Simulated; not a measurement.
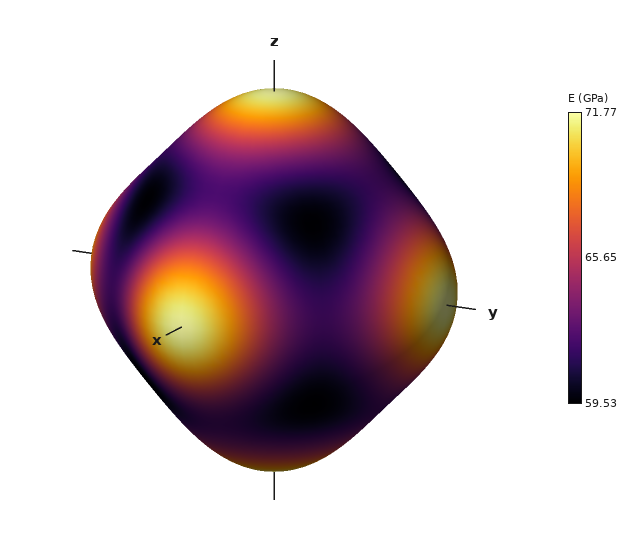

Computed with an electronic-structure code: elastic stress-strain coefficients at zero temperature from small strains of the given cell, Voigt order xx yy zz yz xz xy, Cartesian axes of the cell vectors; plane waves with PAW datasets, Γ-centred k mesh. Level: PBE0, no spin polarisation.

```
         setting        value
     wave cutoff       420 eV
          k mesh     10×10×10
     occupations  Fermi–Dirac
  smearing width      0.15 eV
            ions      relaxed
strain amplitude        0.005
```

Starting cell:
```yaml
crystal:
  lattice:
    - [0.00000, 3.03440, 3.03440]
    - [3.03440, 0.00000, 3.03440]
    - [3.03440, 3.03440, 0.00000]
  atoms:
    - { symbol: Cd, position: [0.00000, 0.00000, 0.00000] }
    - { symbol: Te, position: [0.50000, 0.50000, 0.50000] }
```

**Figure.** Young's modulus as a surface whose radius and colour give its value in each direction for CdTe, space group Fm-3m (No. 225) (cell built by us, not taken from a database).

Over all directions E runs from 60 to 72 GPa, a ratio of 1.21. E is 72 GPa along x, y and z alike, and 60 GPa along the body diagonal x + y + z. The Hill averages are K = 54 GPa and G = 25 GPa, Poisson's ratio 0.30; K/G = 2.20, above Pugh's empirical 1.75, a sign of ductile behaviour in a metal.

Note: bands overlap; metal sensitive to the k mesh.

Run time: the PBE0 elastic-constant run behind this (2 atoms in its input) took 11 min (wall time) on 4 threads of Intel Xeon 6975P-C (Granite Rapids), with a peak memory of 9 GiB. The command was `dft run input.yaml --threads 4 --pin off --max-ram 12288MiB --backend cpu --events-out ev --progress --plain --runs-dir out`. The host was shared, so the time is rough. The program was a development build.
